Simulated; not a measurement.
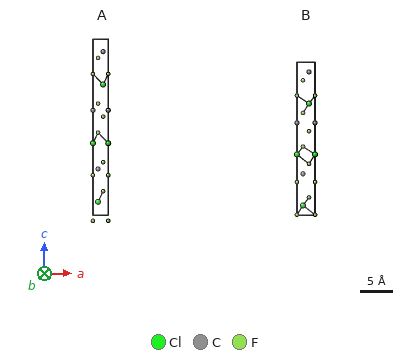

Two geometries of a crystal of CClF₃ (built on the BiSbTe3-160 type type), drawn at one scale. One is the start of a relaxation, the other its converged end. The picture is a ball-and-stick view of the conventional cell (3 times the calculation's cell), seen along the b axis. Lengths and directions refer to the drawn axes.

The calculation used an electronic-structure code, DFT, PBEsol, plane waves, PAW. (plane-wave cutoff 420 eV; k-point mesh 8 × 8 × 8; occupations fermi dirac; smearing width 0.03 eV; no spin polarisation; cell and atoms relaxed; force threshold 0.01 eV/Å; at most 120 steps)

Question: Which geometry has the lower energy?

Answer: Structure A is the relaxed one. The energy falls by 574 meV per atom in 20 accepted moves (26 points after the start). Largest force component: 2.4 eV/Å at the start, under 0.0001 eV/Å at the end. Pressure: −9.56 GPa at the start and 0.01 GPa at the end. The line search rejected the trial step at point 23 of the run, counted from 0. At 5 points the geometry stayed and the basis and grid were re-selected for the new cell (energy shift of 1.6 meV per atom at most each time). The atom that moves furthest relative to the cell is an F atom (0.98 Å along −c). Largest moves by element: F 0.98 Å, Cl 0.34 Å, C 0.23 Å. Cell: a = b 3.360 → 2.842 Å (−15.4 %), c 24.588 → 28.320 Å (+15.2 %). Volume −17.6 %. Among the contacts that change: Cl–F 2.461 → 3.475 Å, Cl–Cl 3.360 → 2.842 Å, Cl–F 2.323 → 2.368 Å. The space group stays R3m (No. 160). Cost: 2.1 min on 2 threads of Arm Neoverse V2, with other jobs on the host, peak memory 0.43 GiB.

Limits of the set-up: without a dispersion correction the spacing of layers or molecules that only dispersion holds together is unreliable.
